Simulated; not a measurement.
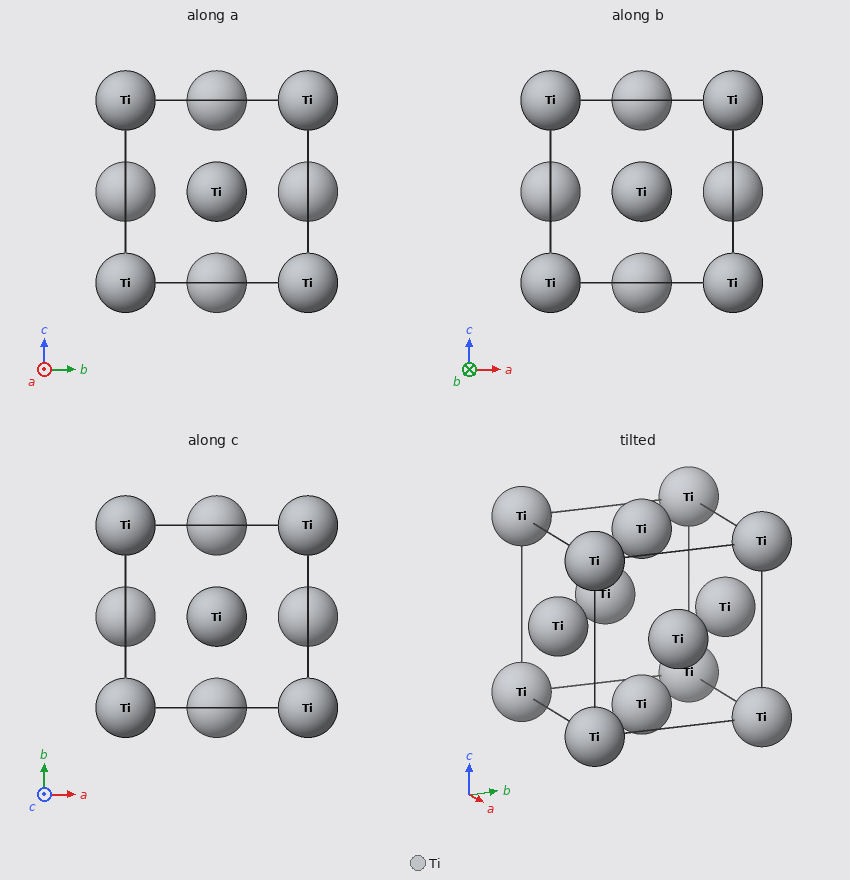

Shown here is a spheres-only view of the crystal, taken along the a axis, along the b axis, along the c axis and slightly off an axis. Atoms at the boundary of the conventional unit cell (the box) are drawn once for each face, edge or corner they touch.

Lattice parameters: a = 4.2669 Å, b = 4.2669 Å, c = 4.2669 Å, α = 90.000°, β = 90.000°, γ = 90.000°.

Transcribe the picture into a CIF with its space group and independent sites.

Answer.
```cif
data_structure
_symmetry_space_group_name_H-M 'F m -3 m'
_symmetry_Int_Tables_number 225
_cell_length_a 4.2669
_cell_length_b 4.2669
_cell_length_c 4.2669
_cell_angle_alpha 90.000
_cell_angle_beta 90.000
_cell_angle_gamma 90.000
_cell_volume 77.69
loop_
_atom_site_label
_atom_site_type_symbol
_atom_site_symmetry_multiplicity
_atom_site_Wyckoff_symbol
_atom_site_fract_x
_atom_site_fract_y
_atom_site_fract_z
_atom_site_occupancy
Ti1 Ti 4 a 0.0000 0.0000 0.0000 1
```

The cell started as a structure type filled with this element by a generator (whether the element takes this form wasn't checked). Earlier steps of the study may have refined or changed the cell and positions. It was the input of a calculation with the program.

At this level of theory the cell isn't at rest (stretched, at -10 GPa), so its distances can differ from those at equilibrium, the more so the softer the solid.

Time and hardware: a run of the r2SCAN equation of state behind this took 9.8 s (wall time) on 2 threads of Arm Neoverse V1, with a peak memory of 0.37 GiB. Launch command: `dft run input.yaml --threads 2 --pin off --max-ram 6144MiB --backend cpu --events-out ev --progress --plain --runs-dir out`. The host was shared with other jobs. The program was a development build.
